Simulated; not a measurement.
**Zn₃Se: geometry relaxation (part 1 of 2)**

System: Zn₃Se (4 atoms in the cell).
Method: DFT PBE, scalar-relativistic, plane waves, PAW, no spin polarisation.

The structure was made by a generator, so it may or may not be a known phase. Figures and captions count atoms from 1; the log counts them from 0 in places.

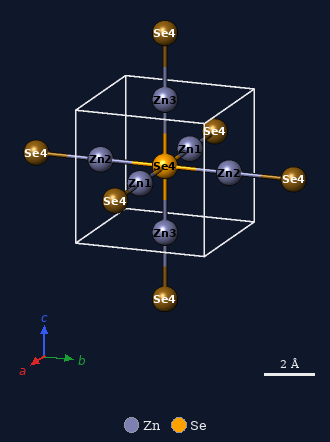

**Figure 1.** The starting structure (ball-and-stick view of the cell of the calculation, seen slightly off an axis; neighbours outside the cell are drawn fainter; atoms are numbered from 1 in the order of the input). An atom can appear more than once, as a periodic image. Near neighbours in the periodic cell (some may lie outside the picture): Zn has 2 Se at 2.78 Å; Se has 6 Zn at 2.78 Å.

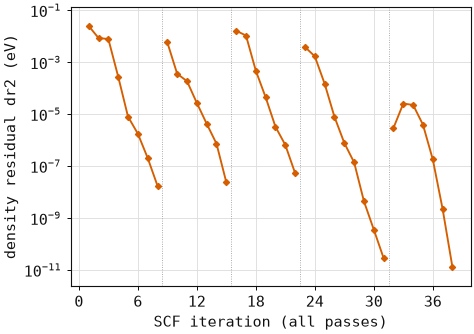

**Figure 2.** Convergence of the self-consistent field: density residual dr2 against the SCF iteration. The dotted lines part the SCF passes of the relaxation: geometry steps, rejected trials and re-solves on a re-selected basis. The 5 passes take 7 to 9 iterations each, 38 in all.

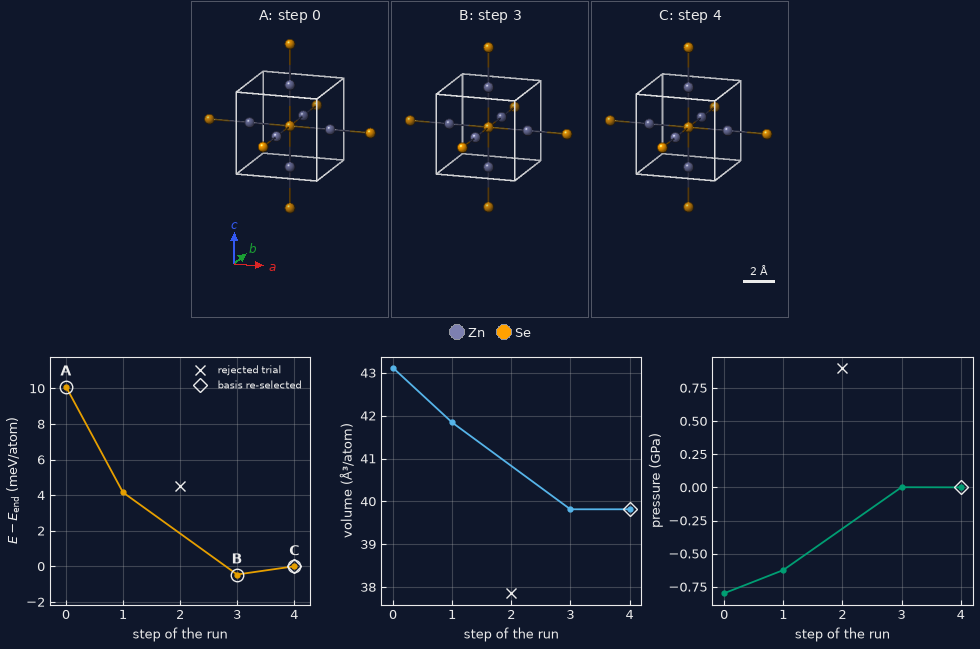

**Figure 3.** Frames of the relaxation (ball-and-stick view of the cell of the calculation, with bonded neighbours outside it, seen slightly off an axis) above the curves, on which the letters mark them (the first geometry is step 0 here and step 1 in the log).

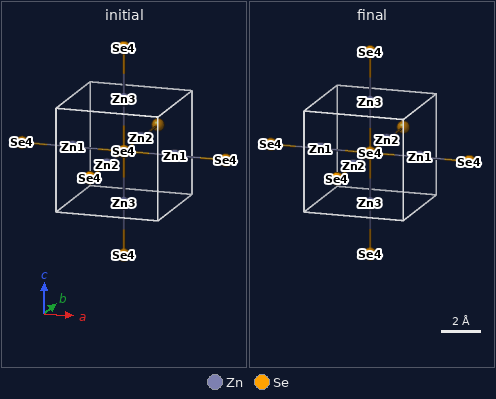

**Figure 4.** Before (left) and after (right) the relaxation, at one scale (ball-and-stick view of the cell of the calculation, with bonded neighbours outside it, seen slightly off an axis). The energy falls by 10.6 meV per atom in 3 geometry steps. All forces vanish by symmetry, so only the cell relaxes. The pressure goes from −0.80 to 0.00 GPa. The line search rejected the trial step at point 2 (counted from 0) and went back. The atoms keep their places relative to the cell (all moves are under 0.005 Å). The volume changes by −7.7 %, with a = b = c 5.566 → 5.420 Å (−2.6 %). Among the contacts that change: Zn1–Se4 2.783 → 2.710 Å. The space group stays Pm-3m (No. 221). A last SCF at the same geometry on a re-selected plane-wave basis shifts the energy by +0.5 meV per atom. (Atoms are counted from 1 in the order of the input.)

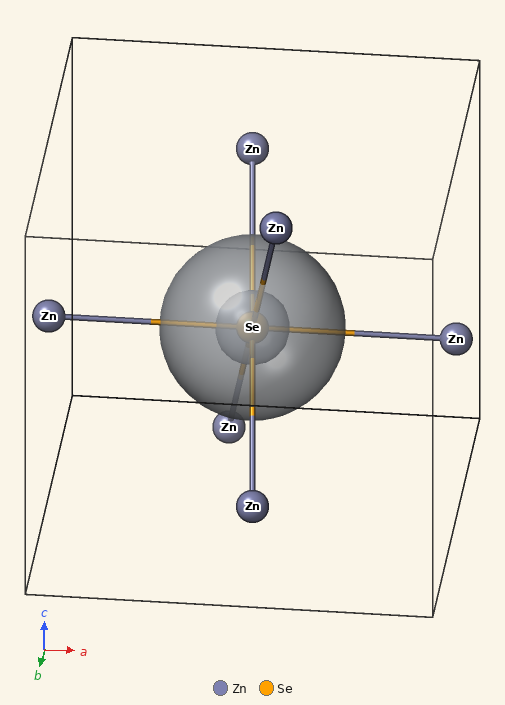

**Figure 5.** Isosurface of the ELF at 0.6 (grey), seen at an oblique angle. Only the valence region is drawn (cores and ρ < 0.01 e/Å³ removed). Sticks mark near contacts. The outline is the cell set on symmetry axes. Values along some short contacts: Zn–Se (2.71 Å): the ELF is about 0.50 at the midpoint; no shared pair; the contact is polar. The fields are those of the smooth PAW valence density.

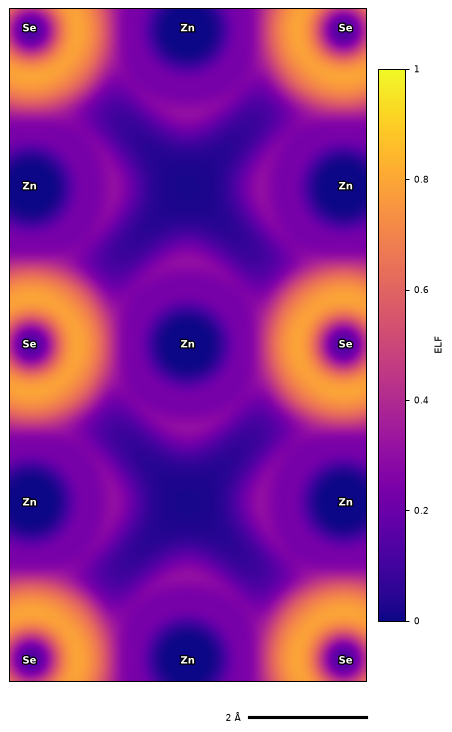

**Figure 6.** ELF on the (001) plane of the conventional cell. The section cuts through Zn and Se sites. Zn–Se (2.71 Å): the ELF is about 0.50 at the midpoint; a polar contact without a shared pair, in a metal.

The input that produced these results follows, with the program's output.

## Input file
```yaml
crystal:
  lattice:
    - [5.5663762855, 0.0, 0.0]
    - [0.0, 5.5663762855, 0.0]
    - [0.0, 0.0, 5.5663762855]
  atoms:
    - { symbol: Zn, position: [0.0, 0.5, 0.5] }
    - { symbol: Zn, position: [0.5, 0.0, 0.5] }
    - { symbol: Zn, position: [0.5, 0.5, 0.0] }
    - { symbol: Se, position: [0.5, 0.5, 0.5] }
basis:
  ecutwfc: 420
kpoints:
  mp_grid: { grid: [8, 8, 8] }
hamiltonian:
  xc: pbe
scf:
  occupations: { method: gaussian, width: 0.1 }
output:
  forces: true
  stress: true
  eigenvalues: true
  write_density: true
  write_potential: true
  elf: true
  volumetric_format: npy
relax:
  adjacent_minimum: "off"
  f_tol: 0.01
  max_steps: 80
  cell: { stress_tol: 0.05 }
```

Command:
```bash
dft run input.yaml --threads 1 --pin off --max-ram 2560MiB --backend cpu --events-out ev --progress --plain --runs-dir out
```

## The program's output
```
Engine: dft, aarch64-unknown-linux-gnu
Pseudopotentials: kind: paw
Pseudopotential: Zn, paw, valence charge 12, recommended cutoff 420 eV (normal), Zn.paw
Pseudopotential: Se, paw, valence charge 16, recommended cutoff 420 eV (normal), Se.paw
Functional definition: PBE
  parameter kappa = 0.804
  parameter beta = 0.06672455060314922
  exchange = pbe_x(kappa = kappa, mu = beta*pi^2/3)
  correlation = pbe_c(beta = beta)
Crystal: 4 atoms, lattice volume = 172.472 Å³
Basis set: ecut = 420 eV, 3407 PW (Γ), exchange–correlation on 80×80×80 points (8 copies of the dense FFT grid, shifted against one another)
Bands: 32, of which v1, the nominal top of the filled ones, is band 26 counted from 1 (25 counted from 0)
Symmetry: 48 space group operations
Space group: Pm-3m (ITA 221), of the structure as read, at distance tolerance 5.6e-5 Å
k-points: 35 of 512
Non-local potential: Zn, projectors of the file, l = 0: 2, l = 1: 2, l = 2: 3, l = 3: 1
Non-local potential: Se, projectors of the file, l = 0: 2, l = 1: 2, l = 2: 3, l = 3: 1
PAW form: soft (Blöchl's): semilocal exchange-correlation on the pseudo side does not see the compensation charge
PAW one-centre angular grid: Zn, 590 points (default); XC on 64 Gauss nodes
PAW one-centre angular grid: Se, 590 points (default); XC on 64 Gauss nodes
Initial density: superposition of atomic densities (neutral atoms: chi_scale 0, normalization atom), corrected by the library's trained network
Initial wavefunctions: pseudopotential atomic-orbital guess
Functional: x = pbe(κ = 0.804, μ = 0.2195149727645171), c = pbe(β = 0.06672455060314922)
SCF iter   1: F=—  HF=-15423.770739 eV  |F-HF|=—  |Δ(HF+E_count)|=         —  Δρ=2.50e-3  dr2=2.43e-2  ethr=1.77e-3  ⟨swp⟩=6.7  Hψ=4809  notcnv=0
preconditioner: auto → LDOS  [metal: Δε(μ)=0.014 eV  Ē_g=8.605 eV  σ=0.100 eV  W_gap=0.08  n_scr=26 (ndim 8)  ℏωp=18.3 eV  f_vac=0.330  D(μ)=3.45/eV (n_scr^D=18)  β→1.0]
SCF iter   2: F=—  HF=-15423.769718 eV  |F-HF|=—  |Δ(HF+E_count)|=   1.02e-3  Δρ=2.05e-3  dr2=8.36e-3  ethr=4.67e-5  ⟨swp⟩=2.0  Hψ=2158  notcnv=0  defer=4
SCF iter   3: F=—  HF=-15423.770700 eV  |F-HF|=—  |Δ(HF+E_count)|=   9.82e-4  Δρ=2.49e-3  dr2=7.62e-3  ethr=1.61e-5  ⟨swp⟩=2.0  Hψ=1811  notcnv=0  defer=4
SCF iter   4: F=—  HF=-15423.767069 eV  |F-HF|=—  |Δ(HF+E_count)|=   3.63e-3  Δρ=3.46e-4  dr2=2.73e-4  ethr=1.47e-5  ⟨swp⟩=2.0  Hψ=1878  notcnv=0  defer=10
SCF iter   5: F=—  HF=-15423.767146 eV  |F-HF|=—  |Δ(HF+E_count)|=   7.78e-5  Δρ=4.99e-5  dr2=7.82e-6  ethr=5.25e-7  ⟨swp⟩=2.1  Hψ=2024  notcnv=0  defer=24
SCF iter   6: F=—  HF=-15423.767170 eV  |F-HF|=—  |Δ(HF+E_count)|=   2.36e-5  Δρ=3.20e-5  dr2=1.73e-6  ethr=1.50e-8  ⟨swp⟩=2.2  Hψ=2025  notcnv=0  defer=24
SCF iter   7: F=—  HF=-15423.767169 eV  |F-HF|=—  |Δ(HF+E_count)|=   7.38e-7  Δρ=8.52e-6  dr2=2.01e-7  ethr=3.32e-9  ⟨swp⟩=2.0  Hψ=2003  notcnv=0  defer=24
SCF iter   8: F=-15423.767170 eV  HF=-15423.767170 eV  |F-HF|=5.79e-8  |Δ(HF+E_count)|=   2.59e-7  Δρ=2.62e-6  dr2=1.70e-8  ethr=1.92e-10  ⟨swp⟩=11.6  Hψ=8299  notcnv=0
SCF 1 converged in 8 iterations: F = -15423.767170 eV  dr2 = 1.70e-8
  greatest PAW one-centre occupation: 1.000 electrons in one spin orbital (limit 2), on the Se atom at site 3 (counted from 0), in its partial waves of l = 2
relax step   1: F+E_penalty+E_count = -15423.76716967 eV  Δ(F+E_penalty+E_count) = +0.000e0 eV  max|allowed force component| = 2.846e-29 eV/Å  Δτ_max = 0.0000 Å  P = -0.799 GPa  Ω = 172.472 Å³  (8 SCF iters, dr2 threshold 1.00e-7 eV, accepted)
Crystal: 4 atoms, lattice volume = 167.370 Å³
Basis set: ecut = 420 eV, 3239 PW (Γ), exchange–correlation on 80×80×80 points (8 copies of the dense FFT grid, shifted against one another)
Initial density: handed on by an earlier stage of this run
Initial wavefunctions: those handed on with the density
iter 1 solved again at ethr=1.10e-5 eV; its pass at ethr=3.10e-3 eV (dr2=5.71e-3 eV) is discarded
SCF iter   1: F=—  HF=-15423.792443 eV  |F-HF|=—  |Δ(HF+E_count)|=         —  Δρ=1.14e-3  dr2=5.65e-3  ethr=1.10e-5  ⟨swp⟩=1.0  Hψ=5286  notcnv=0
preconditioner: auto → LDOS  [metal: Δε(μ)=0.037 eV  Ē_g=8.698 eV  σ=0.100 eV  W_gap=0.21  n_scr=26 (ndim 8)  ℏωp=18.6 eV  f_vac=0.325  D(μ)=2.40/eV (n_scr^D=6)  β→1.0]
SCF iter   2: F=—  HF=-15423.791030 eV  |F-HF|=—  |Δ(HF+E_count)|=   1.41e-3  Δρ=4.13e-4  dr2=3.50e-4  ethr=1.09e-5  ⟨swp⟩=2.0  Hψ=1863  notcnv=0
SCF iter   3: F=—  HF=-15423.791026 eV  |F-HF|=—  |Δ(HF+E_count)|=   4.57e-6  Δρ=3.70e-4  dr2=1.82e-4  ethr=6.74e-7  ⟨swp⟩=2.0  Hψ=2032  notcnv=0
SCF iter   4: F=—  HF=-15423.790952 eV  |F-HF|=—  |Δ(HF+E_count)|=   7.40e-5  Δρ=7.04e-5  dr2=2.63e-5  ethr=3.50e-7  ⟨swp⟩=2.1  Hψ=1798  notcnv=0
SCF iter   5: F=—  HF=-15423.790954 eV  |F-HF|=—  |Δ(HF+E_count)|=   2.05e-6  Δρ=3.97e-5  dr2=4.19e-6  ethr=5.05e-8  ⟨swp⟩=2.0  Hψ=2036  notcnv=0
SCF iter   6: F=—  HF=-15423.790957 eV  |F-HF|=—  |Δ(HF+E_count)|=   2.79e-6  Δρ=1.37e-5  dr2=7.11e-7  ethr=8.05e-9  ⟨swp⟩=2.0  Hψ=2048  notcnv=0
SCF iter   7: F=-15423.790958 eV  HF=-15423.790958 eV  |F-HF|=8.75e-8  |Δ(HF+E_count)|=   1.64e-6  Δρ=2.08e-6  dr2=2.31e-8  ethr=7.69e-10  ⟨swp⟩=10.0  Hψ=8073  notcnv=0
SCF 2 converged in 7 iterations: F = -15423.790958 eV  dr2 = 2.31e-8
relax step   2: F+E_penalty+E_count = -15423.79095843 eV  Δ(F+E_penalty+E_count) = -2.379e-2 eV  max|allowed force component| = 6.861e-30 eV/Å  Δτ_max = 0.0000 Å  P = -0.624 GPa  Ω = 167.370 Å³  energy of the carried Pulay correction = +6.935e-4 eV  (7 SCF iters, dr2 threshold 4.00e-7 eV, accepted)
Crystal: 4 atoms, lattice volume = 151.415 Å³
Basis set: ecut = 420 eV, 2945 PW (Γ), exchange–correlation on 80×80×80 points (8 copies of the dense FFT grid, shifted against one another)
iter 1 solved again at ethr=3.19e-5 eV; its pass at ethr=3.10e-3 eV (dr2=1.66e-2 eV) is discarded
SCF iter   1: F=—  HF=-15423.793999 eV  |F-HF|=—  |Δ(HF+E_count)|=         —  Δρ=2.34e-3  dr2=1.59e-2  ethr=3.19e-5  ⟨swp⟩=1.7  Hψ=5545  notcnv=0
preconditioner: auto → LDOS  [metal: Δε(μ)=0.052 eV  Ē_g=8.910 eV  σ=0.100 eV  W_gap=0.29  n_scr=26 (ndim 8)  ℏωp=19.6 eV  f_vac=0.298  D(μ)=1.80/eV (n_scr^D=6)  β→1.0]
SCF iter   2: F=—  HF=-15423.792950 eV  |F-HF|=—  |Δ(HF+E_count)|=   1.05e-3  Δρ=2.24e-3  dr2=1.04e-2  ethr=3.06e-5  ⟨swp⟩=2.0  Hψ=2036  notcnv=0
SCF iter   3: F=—  HF=-15423.789738 eV  |F-HF|=—  |Δ(HF+E_count)|=   3.21e-3  Δρ=6.77e-4  dr2=4.59e-4  ethr=2.00e-5  ⟨swp⟩=2.0  Hψ=2121  notcnv=0  defer=1
SCF iter   4: F=—  HF=-15423.789449 eV  |F-HF|=—  |Δ(HF+E_count)|=   2.89e-4  Δρ=2.27e-4  dr2=4.35e-5  ethr=8.83e-7  ⟨swp⟩=2.0  Hψ=1933  notcnv=0  defer=1
SCF iter   5: F=—  HF=-15423.789495 eV  |F-HF|=—  |Δ(HF+E_count)|=   4.60e-5  Δρ=3.76e-5  dr2=3.18e-6  ethr=8.36e-8  ⟨swp⟩=2.0  Hψ=1989  notcnv=0  defer=1
SCF iter   6: F=—  HF=-15423.789498 eV  |F-HF|=—  |Δ(HF+E_count)|=   2.79e-6  Δρ=1.46e-5  dr2=6.37e-7  ethr=7.69e-10  ⟨swp⟩=12.1  Hψ=10089  notcnv=0
SCF iter   7: F=-15423.789499 eV  HF=-15423.789499 eV  |F-HF|=1.01e-7  |Δ(HF+E_count)|=   1.45e-6  Δρ=3.80e-6  dr2=5.18e-8  ethr=7.69e-10  ⟨swp⟩=9.6  Hψ=7500  notcnv=0
SCF 3 converged in 7 iterations: F = -15423.789499 eV  dr2 = 5.18e-8
relax step   3: F+E_penalty+E_count = -15423.78949908 eV  Δ(F+E_penalty+E_count) = +1.459e-3 eV  max|allowed force component| = 9.910e-30 eV/Å  Δτ_max = 0.0000 Å  P = +0.902 GPa  Ω = 151.415 Å³  energy of the carried Pulay correction = +3.004e-3 eV  (7 SCF iters, dr2 threshold 4.00e-7 eV, rejected (line search))
```

The PBE cell relaxation behind this (4 atoms in its input) took 71 s on one thread of Arm Neoverse V2, with a peak memory of 0.5 GiB. The host was shared with other jobs. The program was a development build.
